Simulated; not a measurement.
## Nudged elastic band, with input and output: Ta$_{16}$H (part 3 of 3)

Continued. System: Ta$_{16}$H (defect cell, 17 atoms in the cell). Method: DFT PBE, scalar-relativistic, plane waves, PAW, no spin polarisation; cutoff 420 eV, 3×3×3 k-mesh, Gaussian smearing of 0.1 eV. It belongs to a series of runs on one base structure; here: band between the two ends.

Geometry of the input (Å; fractional positions):
```
6.6200  0.0000  0.0000
0.0000  6.6200  0.0000
0.0000  0.0000  6.6200
Ta -0.0085  -0.0003  -0.0059
Ta 0.5094  -0.0003  -0.0059
Ta 0.0009  0.4997  0.0007
Ta -0.0004  -0.0003  0.5015
Ta 0.2504  0.2586  0.2551
Ta 0.5000  0.4997  0.0007
Ta 0.5012  -0.0003  0.5015
Ta 0.7504  0.2493  0.2486
Ta 0.0021  0.4997  0.5007
Ta 0.2504  0.7408  0.2552
Ta 0.2504  0.2506  0.7478
Ta 0.4987  0.4997  0.5007
Ta 0.7504  0.7502  0.2486
Ta 0.7504  0.2481  0.7486
Ta 0.2504  0.7489  0.7478
Ta 0.7504  0.7514  0.7485
H  0.2505  -0.0002  0.1245
```

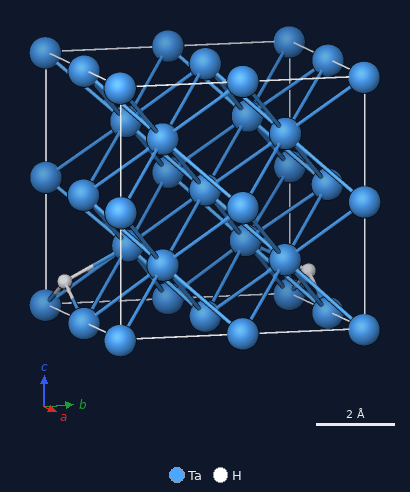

Figure 1. The starting structure (ball-and-stick view of the cell of the calculation, seen slightly off an axis).

Output, continued:
```
  k-point 2: bands = ["-48.5180", "-48.4782", "-48.4671", "-48.4574", "-48.4296", "-48.4119", "-48.4089", "-48.4003", "-48.3982", "-48.3965", "-48.3774", "-48.3753", "-48.3577", "-48.3394", "-48.3297", "-48.2962", "-15.6037", "-15.5606", "-15.5581", "-15.5397", "-15.5359", "-15.5342", "-15.3799", "-15.3550", "-15.3475", "-15.3061", "-15.3034", "-15.2955", "-15.2832", "-15.2417", "-15.2364", "-15.2260", "-15.0905", "-15.0796", "-15.0247", "-15.0087", "-14.9458", "-14.9103", "-14.9049", "-14.8951", "-14.8609", "-14.8600", "-14.8524", "-14.8442", "-14.8395", "-14.8328", "-14.8228", "-14.7611", "-14.7599", "-14.7116", "-14.7071", "-14.6949", "-14.6933", "-14.6682", "-14.6673", "-14.5763", "-14.5499", "-14.5442", "-14.5342", "-14.5316", "-14.5292", "-14.5190", "-14.5107", "-14.4985", "10.5167", "12.0611", "13.2338", "14.4046", "14.4443", "14.4686", "14.4786", "14.8122", "14.8161", "14.8381", "14.8595", "14.8678", "15.1020", "15.1489", "15.6078", "16.0631", "16.0670", "16.3384", "16.8028", "16.8719", "16.8743", "16.9800", "17.0612", "17.3867", "17.3943", "17.4408", "17.4695", "17.5941", "17.6079", "17.6339", "18.1448", "18.2083", "18.3736", "18.5620", "18.5939", "18.6200", "18.6488", "18.8182", "18.8220", "18.8677", "19.2238", "19.2440", "19.2601", "19.2782", "19.4071", "19.4145", "19.5741", "19.5985", "20.3848", "20.5026", "20.6071", "20.6266", "20.6695", "21.0366", "21.0802", "21.5849", "21.7574", "21.8456", "21.8587", "21.8788", "22.5677", "22.6205"]
  k-point 13: bands = ["-48.5008", "-48.4868", "-48.4681", "-48.4548", "-48.4417", "-48.4246", "-48.4174", "-48.4057", "-48.3908", "-48.3856", "-48.3800", "-48.3710", "-48.3483", "-48.3343", "-48.3293", "-48.3027", "-15.5226", "-15.4832", "-15.4723", "-15.4326", "-15.4227", "-15.3999", "-15.3954", "-15.3835", "-15.3708", "-15.3619", "-15.3255", "-15.3113", "-15.3007", "-15.2848", "-15.2005", "-15.1764", "-15.1631", "-15.1590", "-15.1457", "-15.1389", "-15.1101", "-15.0865", "-15.0763", "-14.9483", "-14.9210", "-14.8193", "-14.7880", "-14.7710", "-14.7697", "-14.7609", "-14.7554", "-14.7406", "-14.7309", "-14.6958", "-14.6922", "-14.6884", "-14.6372", "-14.6329", "-14.6183", "-14.6054", "-14.5597", "-14.5481", "-14.5424", "-14.5388", "-14.5334", "-14.5218", "-14.5167", "-14.4971", "10.9614", "12.6646", "13.6095", "13.6492", "14.0220", "14.4492", "14.4561", "15.0112", "15.6355", "15.6583", "15.7308", "15.8314", "15.8693", "16.0092", "16.1344", "16.2042", "16.2268", "16.3927", "16.4689", "16.5033", "16.8842", "17.0648", "17.1516", "17.2468", "17.2913", "17.4011", "17.4638", "17.4824", "17.4922", "17.5453", "17.6482", "17.6877", "17.7583", "17.8116", "17.8614", "17.8760", "17.9022", "17.9194", "17.9656", "18.0081", "18.0499", "18.1177", "18.2944", "18.3160", "18.3491", "18.3661", "18.4329", "19.2971", "21.2326", "21.3598", "21.5055", "21.5299", "21.5805", "21.6716", "21.6815", "21.7008", "21.7431", "21.7892", "22.2242", "22.2882", "22.3991", "22.4572"]
this run last wrote the band of iteration 4 to [file]
--- NEB band (7 images, 4 band iterations, 365 SCF iterations) ---
  forward barrier  = 0.192381 eV
  backward barrier = 0.192385 eV
  lagrangian_above_aufbau_ev (what the smearing adds, to first order; not taken off the barriers): saddle image -0.088727 eV, end points -0.095787 and -0.095770 eV
  climbing image's point = of a kind that is not told: the force calls were inconclusive, a negative curvature could not be distinguished from the path's own, the only one lies far off the path, or fixed occupations may fill a level only in part (lowest curvatures found: -2.58 and 5.12 eV/Å²)
  energies are F+E_penalty+E_count in eV, relative to image 0
  image     s (Å)  Δ vs image 0  max|band force component| (eV/Å)
      0    0.0000      0.000000                                 —
      1    0.1959      0.048310                          7.077e-3
      2    0.3923      0.145556                          1.437e-2
  *   3    0.5890      0.192381                          1.370e-2
      4    0.7851      0.145823                          1.391e-2
      5    0.9812      0.048763                          7.079e-3
      6    1.1768     -0.000004                                 —
  climbing-image geometry (image 3):
  cell:  # Å, volume = 290.1175 Å³
    - [6.62, 0.0, 0.0]
    - [0.0, 6.62, 0.0]
    - [0.0, 0.0, 6.62]
  atoms:
    - { symbol: Ta, position: [-0.008638534203326761, 0.00018849249649056194, -0.00902414303416459] }
    - { symbol: Ta, position: [0.5013347925310954, 0.00018924866476224516, -0.00160413056170589] }
    - { symbol: Ta, position: [-0.0009677566119685563, 0.5001896826823343, -0.00135309955343042] }
    - { symbol: Ta, position: [-0.0012207788809314101, 0.00018921977543152917, 0.5009463645367168] }
    - { symbol: Ta, position: [0.2536527554365716, 0.26557816887358, 0.2532629734012026] }
    - { symbol: Ta, position: [0.5004610395674186, 0.5001896845193448, 0.00027678322694211116] }
    - { symbol: Ta, position: [0.5011182537061151, 0.00018939587175868715, 0.5007323709696624] }
    - { symbol: Ta, position: [0.749341298550157, 0.24960996315273848, 0.24884820327839874] }
    - { symbol: Ta, position: [0.0006617004627085999, 0.5001897900058689, 0.5000753144786043] }
    - { symbol: Ta, position: [0.2536533320955213, 0.7347985891183123, 0.25326287751737253] }
    - { symbol: Ta, position: [0.24923010986209665, 0.2496096747423218, 0.748958243916452] }
    - { symbol: Ta, position: [0.5017832925983544, 0.5001891954804538, 0.5013973948228517] }
    - { symbol: Ta, position: [0.7493407516018687, 0.7507674099319969, 0.24884831642110494] }
    - { symbol: Ta, position: [0.7485809001511141, 0.24650207026188303, 0.7481960968148068] }
    - { symbol: Ta, position: [0.24923075397304842, 0.7507678289289218, 0.7489575368476226] }
    - { symbol: Ta, position: [0.7485810117248968, 0.7538791191794567, 0.7481959789038698] }
    - { symbol: H, position: [0.1922678124352593, 0.00018797631434404978, 0.1918592680136933] }
```

The last band as extended XYZ (Å, eV, eV/Å):
```
17
Lattice="6.6200 0.0000 0.0000 0.0000 6.6200 0.0000 0.0000 0.0000 6.6200" Properties=species:S:1:pos:R:3:forces:R:3 image=0 energy=-158931.96179
Ta   -0.0565   -0.0018   -0.0388    0.0054   0.0001   0.0059
Ta    3.3720   -0.0017   -0.0390   -0.0038   0.0001   0.0055
Ta    0.0057    3.3083    0.0046   -0.0087  -0.0005  -0.0131
Ta   -0.0027   -0.0017    3.3197   -0.0098  -0.0004  -0.0115
Ta    1.6576    1.7121    1.6890    0.0002  -0.0037  -0.0065
Ta    3.3097    3.3083    0.0045    0.0084   0.0000  -0.0131
Ta    3.3180   -0.0017    3.3198    0.0096  -0.0004  -0.0117
Ta    4.9676    1.6501    1.6458    0.0003   0.0100   0.0125
Ta    0.0137    3.3083    3.3148   -0.0096   0.0000  -0.0121
Ta    1.6576    4.9043    1.6891    0.0004   0.0067  -0.0076
Ta    1.6576    1.6589    4.9505    0.0002   0.0080   0.0120
Ta    3.3013    3.3083    3.3149    0.0120  -0.0001  -0.0123
Ta    4.9676    4.9665    1.6458   -0.0002  -0.0099   0.0128
Ta    4.9678    1.6423    4.9554   -0.0006   0.0099   0.0117
Ta    1.6576    4.9577    4.9504    0.0002  -0.0081   0.0122
Ta    4.9677    4.9743    4.9554   -0.0005  -0.0101   0.0121
H     1.6583   -0.0016    0.8239   -0.0034  -0.0016   0.0033
17
Lattice="6.6200 0.0000 0.0000 0.0000 6.6200 0.0000 0.0000 0.0000 6.6200" Properties=species:S:1:pos:R:3:forces:R:3 image=1 energy=-158931.91348
Ta   -0.0569   -0.0007   -0.0465   -0.0165   0.0000   0.0348
Ta    3.3296   -0.0007   -0.0176    0.0096   0.0000  -0.0019
Ta    0.0004    3.3093   -0.0087   -0.0108   0.0000   0.0266
Ta   -0.0074   -0.0007    3.3196   -0.0191   0.0000   0.0244
Ta    1.6614    1.7387    1.6899   -0.0443  -0.0236   0.0305
Ta    3.3122    3.3093   -0.0012   -0.0255   0.0000   0.0172
Ta    3.3196   -0.0007    3.3149   -0.0133   0.0000   0.0276
Ta    4.9676    1.6502    1.6415   -0.0141   0.0041   0.0151
Ta    0.0091    3.3093    3.3126   -0.0192   0.0000   0.0190
Ta    1.6614    4.8799    1.6899   -0.0443   0.0236   0.0305
Ta    1.6565    1.6555    4.9509   -0.0164   0.0072   0.0148
Ta    3.3180    3.3093    3.3151   -0.0341   0.0000   0.0112
Ta    4.9676    4.9683    1.6415   -0.0141  -0.0041   0.0151
Ta    4.9603    1.6339    4.9549   -0.0117   0.0042   0.0191
Ta    1.6565    4.9630    4.9509   -0.0164  -0.0072   0.0148
Ta    4.9603    4.9846    4.9549   -0.0117  -0.0043   0.0191
H     1.5532   -0.0007    0.9827    0.3020   0.0000  -0.3180
17
Lattice="6.6200 0.0000 0.0000 0.0000 6.6200 0.0000 0.0000 0.0000 6.6200" Properties=species:S:1:pos:R:3:forces:R:3 image=2 energy=-158931.81623
Ta   -0.0591    0.0003   -0.0545   -0.0180   0.0000   0.0234
Ta    3.3172    0.0003   -0.0100   -0.0150   0.0000   0.0087
Ta   -0.0030    3.3103   -0.0113   -0.0104   0.0000   0.0192
Ta   -0.0088    0.0003    3.3191   -0.0176   0.0000   0.0285
Ta    1.6700    1.7528    1.6851   -0.0412   0.0047   0.0336
Ta    3.3133    3.3103   -0.0007   -0.0238   0.0000   0.0118
Ta    3.3194    0.0003    3.3140   -0.0105   0.0000   0.0267
Ta    4.9650    1.6510    1.6436   -0.0073   0.0033   0.0087
Ta    0.0077    3.3103    3.3108   -0.0185   0.0000   0.0191
Ta    1.6700    4.8677    1.6851   -0.0412  -0.0047   0.0336
Ta    1.6541    1.6534    4.9539   -0.0123   0.0065   0.0144
Ta    3.3235    3.3103    3.3171   -0.0274   0.0000   0.0146
Ta    4.9650    4.9695    1.6436   -0.0074  -0.0032   0.0087
Ta    4.9573    1.6319    4.9533   -0.0169  -0.0031   0.0185
Ta    1.6541    4.9671    4.9539   -0.0123  -0.0065   0.0144
Ta    4.9573    4.9886    4.9533   -0.0169   0.0031   0.0185
H     1.4155    0.0003    1.1281    0.2967   0.0000  -0.3026
17
Lattice="6.6200 0.0000 0.0000 0.0000 6.6200 0.0000 0.0000 0.0000 6.6200" Properties=species:S:1:pos:R:3:forces:R:3 image=4 energy=-158931.81597
Ta   -0.0528    0.0022   -0.0623    0.0239   0.0000  -0.0183
Ta    3.3209    0.0022   -0.0120    0.0282   0.0000  -0.0176
Ta   -0.0094    3.3122   -0.0063    0.0191   0.0000  -0.0102
Ta   -0.0082    0.0022    3.3140    0.0092   0.0000  -0.0152
Ta    1.6869    1.7548    1.6668    0.0339   0.0043  -0.0413
Ta    3.3127    3.3122    0.0045    0.0189   0.0000  -0.0183
Ta    3.3159    0.0022    3.3161    0.0264   0.0000  -0.0104
Ta    4.9558    1.6553    1.6508    0.0140   0.0068  -0.0122
Ta    0.0012    3.3122    3.3101    0.0116   0.0000  -0.0235
Ta    1.6869    4.8697    1.6668    0.0339  -0.0043  -0.0413
Ta    1.6454    1.6530    4.9617    0.0088   0.0033  -0.0074
Ta    3.3190    3.3122    3.3202    0.0144   0.0000  -0.0272
Ta    4.9558    4.9692    1.6508    0.0140  -0.0068  -0.0122
Ta    4.9551    1.6339    4.9541    0.0183  -0.0029  -0.0168
Ta    1.6454    4.9715    4.9617    0.0088  -0.0033  -0.0074
Ta    4.9551    4.9906    4.9541    0.0183   0.0029  -0.0168
H     1.1303    0.0022    1.4118   -0.3017   0.0001   0.2962
17
Lattice="6.6200 0.0000 0.0000 0.0000 6.6200 0.0000 0.0000 0.0000 6.6200" Properties=species:S:1:pos:R:3:forces:R:3 image=5 energy=-158931.91303
Ta   -0.0454    0.0032   -0.0608    0.0352   0.0000  -0.0167
Ta    3.3207    0.0032   -0.0114    0.0243   0.0000  -0.0192
Ta   -0.0076    3.3132   -0.0035    0.0266   0.0000  -0.0107
Ta   -0.0164    0.0032    3.3256   -0.0014   0.0000   0.0091
Ta    1.6910    1.7427    1.6575    0.0308  -0.0237  -0.0444
Ta    3.3138    3.3132    0.0052    0.0190   0.0000  -0.0191
Ta    3.3160    0.0032    3.3157    0.0275   0.0000  -0.0133
Ta    4.9521    1.6594    1.6525    0.0146   0.0074  -0.0164
Ta   -0.0001    3.3132    3.3083    0.0172   0.0000  -0.0255
Ta    1.6910    4.8837    1.6575    0.0308   0.0236  -0.0444
Ta    1.6426    1.6542    4.9637    0.0152   0.0041  -0.0142
Ta    3.3162    3.3132    3.3141    0.0111   0.0000  -0.0340
Ta    4.9521    4.9670    1.6525    0.0146  -0.0074  -0.0164
Ta    4.9560    1.6378    4.9564    0.0191   0.0044  -0.0118
Ta    1.6426    4.9723    4.9637    0.0152  -0.0041  -0.0142
Ta    4.9560    4.9886    4.9564    0.0191  -0.0044  -0.0118
H     0.9846    0.0032    1.5486   -0.3188   0.0001   0.3032
17
Lattice="6.6200 0.0000 0.0000 0.0000 6.6200 0.0000 0.0000 0.0000 6.6200" Properties=species:S:1:pos:R:3:forces:R:3 image=6 energy=-158931.96179
Ta   -0.0386    0.0041   -0.0611    0.0068   0.0005   0.0038
Ta    3.3202    0.0042   -0.0074   -0.0113  -0.0001  -0.0090
Ta    0.0052    3.3142    0.0011   -0.0149  -0.0003  -0.0079
Ta   -0.0385    0.0041    3.3671    0.0072   0.0001  -0.0052
Ta    1.6896    1.7182    1.6531   -0.0066  -0.0034  -0.0006
Ta    3.3151    3.3142    0.0092   -0.0112   0.0004  -0.0099
Ta    3.3202    0.0042    3.3135   -0.0116  -0.0003   0.0086
Ta    4.9510    1.6647    1.6530    0.0107   0.0095   0.0003
Ta    0.0051    3.3142    3.3050   -0.0143   0.0003   0.0077
Ta    1.6895    4.9105    1.6531   -0.0062   0.0024  -0.0001
Ta    1.6460    1.6561    4.9630    0.0150   0.0083   0.0006
Ta    3.3152    3.3142    3.2971   -0.0114   0.0003   0.0081
Ta    4.9509    4.9636    1.6530    0.0111  -0.0084   0.0004
Ta    4.9559    1.6482    4.9630    0.0115   0.0096   0.0002
Ta    1.6461    4.9722    4.9631    0.0132  -0.0077  -0.0001
Ta    4.9559    4.9800    4.9630    0.0115  -0.0086   0.0004
H     0.8251    0.0048    1.6526    0.0005  -0.0027   0.0028
```

Key numbers:

| quantity | value |
| --- | --- |
| outcome | converged |
| highest image above the start | 0.192 eV |
| highest image above the end | 0.192 eV |
| electrons treated | 209 |
| wall time | 8.5 min (CPU time 31 min) |
| peak memory | 2.8 GiB |

Spin–orbit coupling is left out, which matters for Ta.

Hardware: 4 threads of Intel Xeon Platinum 8259CL (Skylake/Cascade Lake). The host was shared, and the program was a development build.
